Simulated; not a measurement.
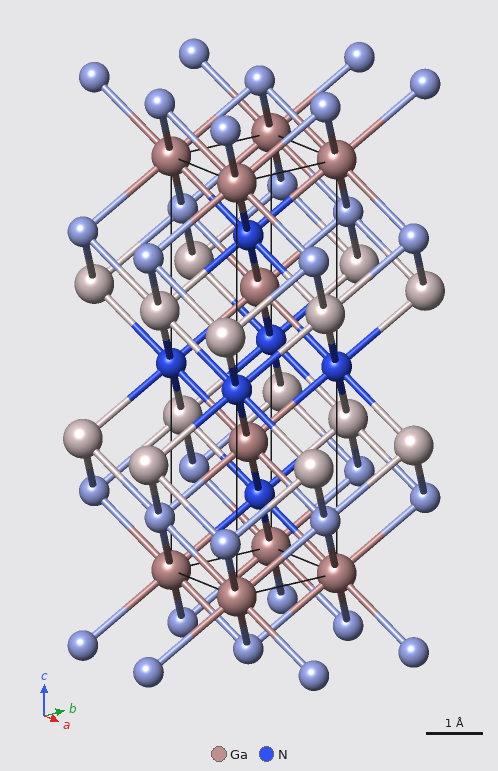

Structure drawing (ball-and-stick), viewed slightly off an axis. Atoms at the boundary of the conventional unit cell (the box) are drawn once for each face, edge or corner they touch. Atoms just outside the outline that bond to atoms inside are added, in fainter colours.

GaN, space group R-3m (No. 166), a = 2.982 Å, b = 2.982 Å, c = 7.523 Å, α = 90.00°, β = 90.00°, γ = 120.00°. Its origin is a structure type filled with these elements by a generator (whether the compound takes this form wasn't checked). The cell was then strained or its atoms displaced on purpose. It was run through an electronic-structure code as a DFT input.

This one geometry was computed with an electronic-structure code (DFT, plane waves, PAW) at three levels of theory: PBE, r2SCAN and HSE06. It was relaxed with r2SCAN and then strained.

> Which level gives the highest pressure at this volume, and what does that say about its equilibrium volume?

Highest: PBE (1.4 GPa), which points to the largest equilibrium volume. Lowest, with the smallest volume: HSE06 (-8.1 GPa). Levels within 0.5 GPa of each other can't be told apart.

> How does the band gap change with the level of theory?

PBE: a gap of 0.35 eV, indirect; r2SCAN: a gap of 0.85 eV, indirect; HSE06: a gap of 1.58 eV, indirect.

> Collect the results in a table.

| level | cutoff (eV) | k-mesh of the run's cell | gap (eV) | pressure (GPa) |
| --- | --- | --- | --- | --- |
| PBE | 420 | 10×10×10 | 0.35 | 1.4 |
| r2SCAN | 500 | 10×10×10 | 0.85 | -6.7 |
| HSE06 | 420 | 8×8×8 | 1.58 | -8.1 |

Gaps are taken on the k-mesh, the band path or extra points of each run.

Wall times with 2 atoms in the input: PBE single point, 2.1 s; r2SCAN single point, 4.8 s; HSE06 single point, 1.7 min. They ran on 2 threads (processor not recorded). Launch command: `dft run input.yaml --threads 2 --pin off --max-ram 2211MiB --backend cpu --events-out ev --progress --plain --runs-dir out`. Each time covers all that its run computed. The program was a development build.
